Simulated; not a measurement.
System: AlCo, space group Pm-3m (No. 221) (one of a set of cubic test structures, which need not be the stable phase).

Computed with a development build: equation of state of a cubic crystal from periodic Kohn-Sham density functional theory without spin, third-order Birch-Murnaghan fit to the free energies; pressure corrected for the finite basis. Level: HSE06.

structure type CsCl; atoms in cell 2; space group number 221; lattice centring simple cubic; k mesh 4×4×4; occupation method Fermi–Dirac; occupation width 0.1 eV; wave cutoff 900 eV; datasets hand-made PAW; density tolerance 1e-10 eV; bands 18; density cutoff ratio 4; search for lower states default; exchange singularity regularized.

Predict the energy above the lowest point and pressure against volume. The volume takes the values 10.65, 11.00, 11.34, 11.69, 12.04 Å³/atom.

A third-order Birch–Murnaghan fit gives V0 = 11.18 Å³/atom, B0 = 202 GPa and B′ = 4.2. The energy above the lowest point is 16.0 meV/atom at volume 10.65 Å³/atom and 34.8 meV/atom at 12.04 Å³/atom; the lowest computed point is at volume 11.34 Å³/atom (0.0 meV/atom), and no other minimum shows among the points. The pressure falls from 10.9 GPa at volume 10.65 Å³/atom to −12.7 GPa at 12.04 Å³/atom, and changes sign near 11.19 Å³/atom.

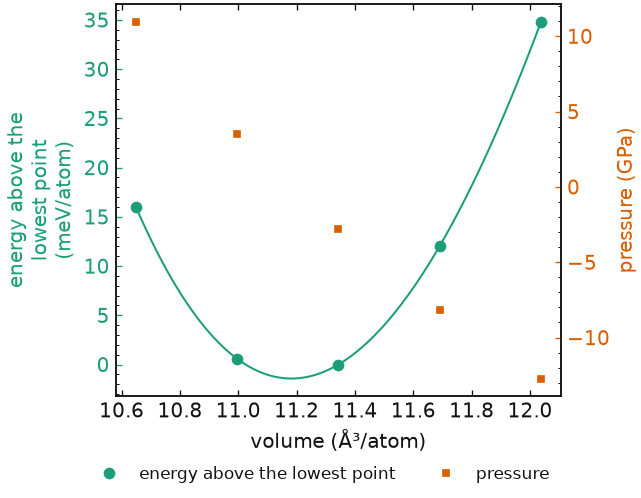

Caveats: coarse k-mesh, values are not converged in k; run without spin, though Co often carries a moment.
